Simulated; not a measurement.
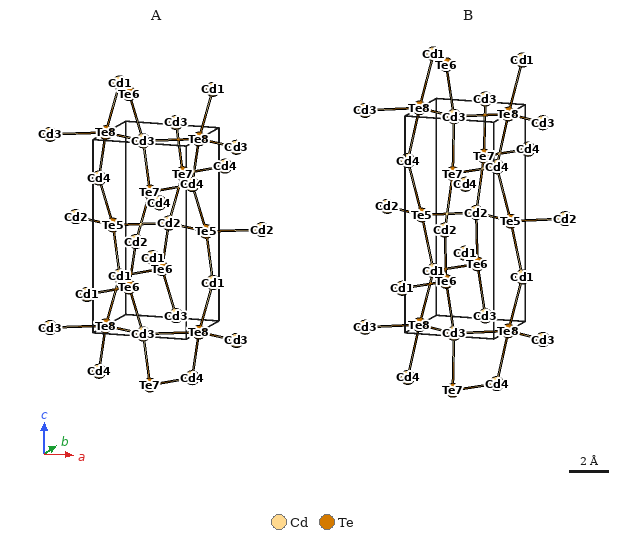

Two geometries of a crystal of CdTe (a generated structure, set up in P4_322) (coarse preliminary run), drawn at one scale. One is the start of a relaxation, the other its converged end. The picture is a ball-and-stick view of the cell of the calculation, seen slightly off an axis.

The calculation used an electronic-structure code, DFT PBE, scalar-relativistic, plane waves, PAW. Settings: plane-wave cutoff 420 eV; k-point mesh 4 × 4 × 2; occupations gaussian; smearing width 0.1 eV; no spin polarisation; cell and atoms relaxed; force threshold 0.04 eV/Å; at most 70 steps.

Which of the two is the end point?

Answer. Structure B is the relaxed one. After 6 accepted moves (7 points after the start) the energy has fallen by 123 meV per atom. Largest force component: 0.24 eV/Å at the start, 0.0017 eV/Å at the end. Pressure: 6.13 GPa at the start and 0.04 GPa at the end. The SCF was repeated once at an unchanged geometry on a basis and grid sized afresh for the cell, which shifted the energy by 0.6 meV per atom at most. The largest moves relative to the cell, 0.36 Å, are those of Te5, Te6, Te7 and Te8. Te6 goes along +a. Largest moves by element: Te 0.36 Å, Cd 0.16 Å. The drawn cell changes as follows: a = b 5.100 → 4.867 Å (−4.6 %), c 10.172 → 11.417 Å (+12.2 %); the volume changes by +2.2 %. Among the contacts that change: Cd1–Te5 2.667 → 2.945 Å, Cd1–Te6 2.916 → 2.885 Å. Among the angles between lasting bonds that change: Cd2–Te6–Cd3 155.4° → 173.0°, Te5–Cd1–Te6 85.2° → 94.4°, Te6–Cd1–Te6 122.0° → 115.0°. The space group stays P4_322 (No. 95).

Run time: the PBE cell relaxation behind this (8 atoms in its input) took 2.7 min of wall time on one thread of Arm Neoverse V2, with a peak memory of 0.58 GiB. The command was `dft run input.yaml --threads 1 --pin off --max-ram 2560MiB --backend cpu --events-out ev --progress --plain --runs-dir out`. The host was shared, so the time is rough. The program was a development build.
